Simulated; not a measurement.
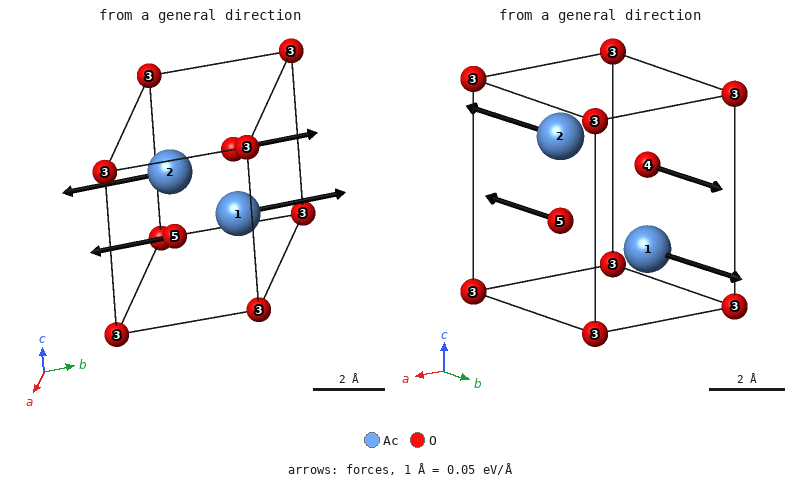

View from two general directions, drawn as a spheres-only model. One cell (the run's own, in a reduced setting) is framed, with atoms on its boundary repeated. The arrows are the computed forces on the atoms.

System: Ac$_{2}$O$_{3}$. Method used: DFT PBE, scalar-relativistic, plane waves, PAW. It ran with a cutoff energy of 600 eV, k-points about 0.30 Å⁻¹ apart, Gaussian smearing of 0.05 eV, no spin polarisation.

Question: Has this structure been optimised to equilibrium?

Answer: No. The atoms still feel forces of up to about 0.13 eV/Å, above a usual threshold of 0.01 to 0.03 eV/Å.

Question: Where does the largest force act?

Answer: Ac1 and Ac2, about 0.13 eV/Å.

Its origin is a structure type known for this compound. The cell was then strained or its atoms displaced on purpose. It was the input of a calculation with the program.

Run time: the PBE single point behind this (5 atoms in its input) took 8.7 s on 4 threads of AMD EPYC 7R43 (Zen 3), with a peak memory of 0.83 GiB. The host was shared with other jobs. The program was a development build.
